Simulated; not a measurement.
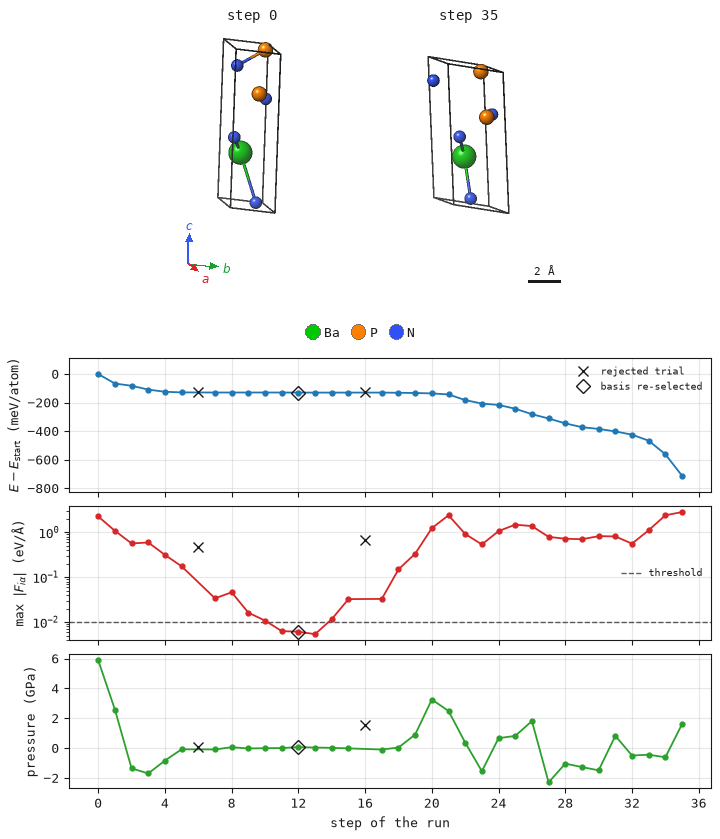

First and last geometry of a relaxation of a crystal of BaP$_{2}$N$_{4}$ (built on the GeSb2Te4-160 type type), with the history of the run. Style: ball-and-stick. Shown: the cell of the calculation, reduced to other axes, slightly off an axis. Lengths and directions refer to the drawn axes.

Case: shaken.

Computed with an electronic-structure code, DFT, PBEsol, plane waves, PAW. (plane-wave cutoff 420 eV; k-point mesh 8 × 8 × 8; occupations fermi dirac; smearing width 0.05 eV; no spin polarisation; cell and atoms relaxed; force threshold 0.01 eV/Å; at most 120 steps)

> What do the curves and the structures tell?

The run was cut off at its time limit before the relaxation converged, so the last structure is only a point on the way. Over 32 accepted moves (35 points after the start) the energy falls by 712 meV per atom. The largest force component goes from 2.3 to 2.8 eV/Å. The pressure goes from 5.88 to 1.61 GPa. The line search rejected the trial steps at points 6, 16 of the run, counted from 0. At 1 point the geometry stayed and the basis and grid were re-selected for the new cell (energy shift of 0.5 meV per atom at most each time). The atom that moves furthest relative to the cell is an N atom (1.14 Å roughly along [1 −1 0]). By element the largest moves are N 1.14 Å, P 0.85 Å, Ba 0.67 Å. The drawn cell changes as follows: a 2.960 → 2.908 Å (−1.7 %), b 2.962 → 3.685 Å (+24.4 %), c 10.895 → 10.014 Å (−8.1 %), α 89.9° → 94.6°, β 82.9° → 77.6°, γ 60.1° → 49.9°; the volume changes by −6.5 %. Among the contacts that change: N–P 3.667 → 1.798 Å, N–P 2.487 → 4.179 Å, N–P 2.280 → 3.615 Å, N–P 1.797 → 3.102 Å. New near contacts form, among them: Ba–N (4.27 → 3.22 Å), N–P (3.67 → 1.80 Å). Near contacts open, among them: N–P (1.80 → 3.10 Å), N–P (2.09 → 3.13 Å). Among the angles between lasting bonds that change: N–P–N 155.2° → 84.9°, N–P–N 171.4° → 114.1°, N–P–N 109.0° → 147.1°. The space group stays P1 (No. 1).

Cost: the PBEsol relaxation behind this (7 atoms in its input) was stopped at its time limit after 15 min of wall time on 4 threads of Arm Neoverse V1, with a peak memory of 0.77 GiB. Launch command: `dft run input.yaml --threads 4 --pin off --max-ram 4608MiB --backend cpu --events-out ev --progress --plain --runs-dir out`. The host was shared with other jobs. The program was a development build.
